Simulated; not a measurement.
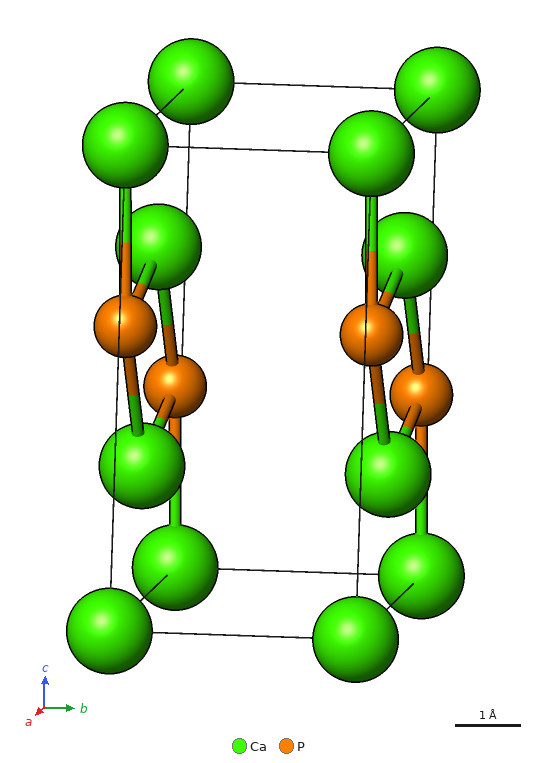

Drawn in the ball-and-stick manner and seen slightly off an axis. The parallelepiped is the conventional unit cell. Cell: a = 5.53 Å, b = 3.90 Å, c = 7.57 Å, α = 90.00°, β = 100.17°, γ = 90.00°.

The cell started as a structure type filled with these elements by a generator (whether the compound takes this form wasn't checked). Earlier steps of the study may have refined or changed the cell and positions. An electronic-structure calculation with the program was run on it.

> Describe the crystal.

It has the composition Ca3P2. The symmetry is that of P2/m (No. 10), on a primitive monoclinic lattice. Content of the cell: 3 Ca, 2 P (Z = 1). P is surrounded by four Ca and one P (about 2.8 to 2.9 Å to Ca, 2.2 Å to P). Ca takes two kinds of site: 2m with three P at about 2.8 to 2.9 Å; 1a with two P in a linear arrangement at about 2.9 Å. The contacts within bonding distance build Ca3P2 layers parallel to (010).

The numbers come from DFT PBE, scalar-relativistic, plane waves, PAW, using plane-wave cutoff 420 eV, k-points about 0.16 Å⁻¹ apart, Gaussian smearing of 0.1 eV, no spin polarisation.

> What is the band gap, if any?

No gap: in this calculation bands cross the Fermi level.

> List the Bader charges.

Ca +0.54 to +0.94 e; P -1.21 e.

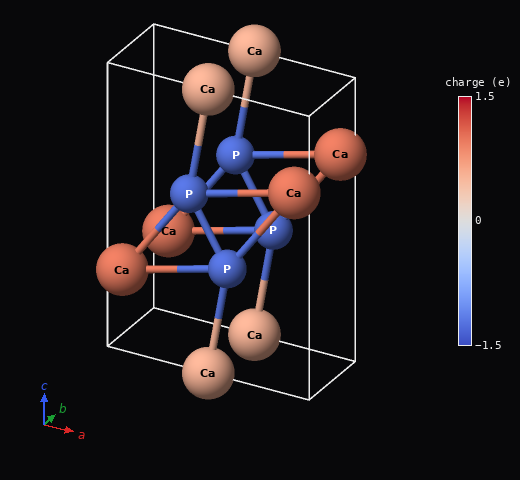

The atoms coloured by those charges. The run's cell of 5 atoms is drawn, so axes and origin can differ from the first picture.

> Does the calculation find this structure at rest?

Yes. All forces vanish to within 0.01 eV/Å. The pressure is 0.0 GPa, close to zero.

Timing: the PBE single point behind this (5 atoms in its input) needed 6.2 min of wall time on one thread of Intel Xeon at 2.5 GHz (Skylake/Cascade Lake), with a peak memory of 1.1 GiB. Launch command: `dft run input.yaml --threads 1 --pin off --max-ram 2560MiB --backend cpu --events-out ev --progress --plain --runs-dir out`. The host was shared, so the time is rough. The program was a development build.
